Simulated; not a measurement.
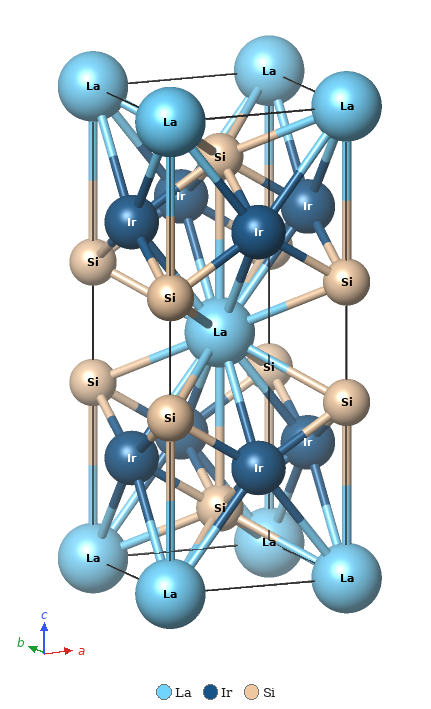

An orthographic ball-and-stick view of the structure, slightly off an axis. The edges of the conventional unit cell are marked.

Cell dimensions are a = 4.14 Å, b = 4.14 Å, c = 10.37 Å, α = 90.00°, β = 90.00°, γ = 90.00°.

The composition is LaSi2Ir2.

**State the lattice type.**

Body-centred tetragonal.

**What does the coordination shell of La look like?**

Each La has ten Si and eight Ir (about 3.2 to 3.9 Å to Si, 3.3 Å to Ir). Not all metal-metal contacts are counted.

**Describe the bonded network.**

The bonds build a three-dimensional framework.

It goes back to a structure type known for this compound. The geometry is the end of a relaxation with DFT PBE, scalar-relativistic, plane waves, PAW.

Time and hardware: a run of the PBE cell relaxation behind this (5 atoms in its input) took 83 s (wall time) on 4 threads of AMD EPYC (Zen 3), with a peak memory of 0.62 GiB. The host was shared with other jobs. The program was a development build.
